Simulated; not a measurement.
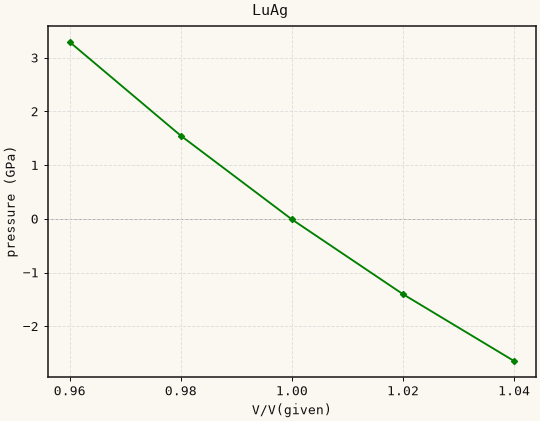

Figure. Pressure against V/V(given) for LuAg, space group Pm-3m (No. 221) (cell built by us, not taken from a database).

V(given) is 22.69 Å³/atom.

The pressure falls from 3.292 GPa at V/V(given) 0.96 to −2.648 GPa at 1.04, and changes sign near 1.00. The volume at zero pressure from a fit of the pressures is 22.7 Å³/atom. The bulk modulus from that fit is 73.9 GPa.

Calculation: periodic Kohn-Sham DFT of a crystal at fixed atoms, scaled to the stated factor times the given cell; pressure positive in compression. Level: PBE.

- method: frozen-core PAW
- relativity: scalar
- k mesh: 12×12×12
- occupations: Fermi–Dirac
- smearing width: 0.08 eV
- wave cutoff: 420 eV
- PAW set: soft_2

Cell as given: a = 3.567 Å, b = 3.567 Å, c = 3.567 Å, α = 90.00°, β = 90.00°, γ = 90.00°; 2 atoms.

Caveats: no spin-orbit coupling on heavy atoms.

Time and hardware: 5 timed runs behind this (inputs of 2 atoms) needed 18 to 44 s of wall time each (median 22 s), on one thread of Intel Xeon at 2.5 GHz (Skylake/Cascade Lake). The hosts were shared with other jobs. The program was a development build.
